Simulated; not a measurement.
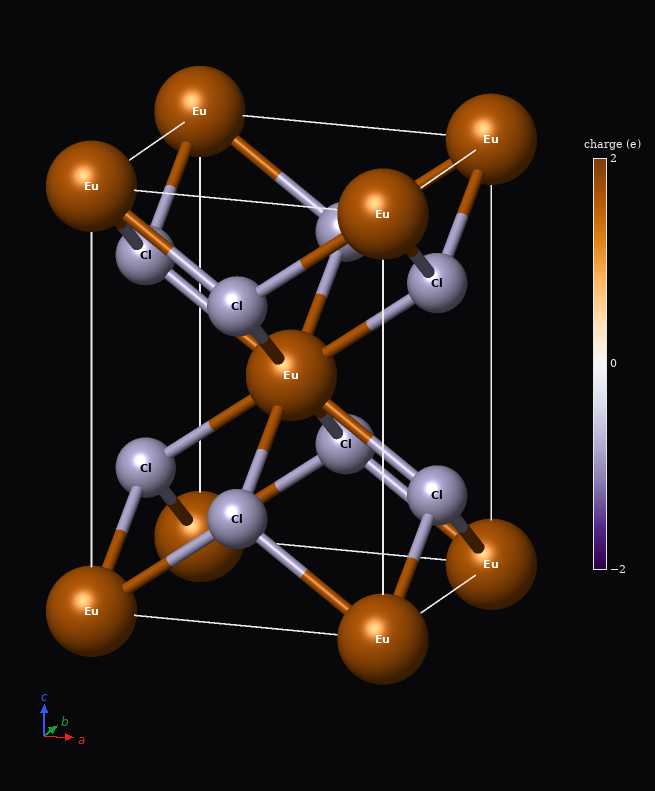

Drawn in the ball-and-stick manner and seen slightly off an axis. One simulation cell is outlined, and atoms on its boundary appear in each equivalent place. The atoms of this EuCl2 cell are coloured by their Bader charge.

All computed values are from the program, DFT, PAW plane waves, r2SCAN. Settings: a basis cut at 500 eV, a 5×5×4 sampling of the Brillouin zone, Gaussian smearing of 0.043 eV, collinear spins. The state is ferromagnetic.

> What do the colours say about charge transfer?

Most positive: Eu; most negative: Cl. Charges: about Eu +1.6 e; Cl -0.8 e.

About the cell: it is a generated cell, made by putting these elements into a known structure type (the compound may or may not exist in this form), and it is unrelaxed. It was the input of a calculation with the program.

Timing: the run behind this (6 atoms in its input) took 92 s on one thread (processor not recorded). The program was a development build.
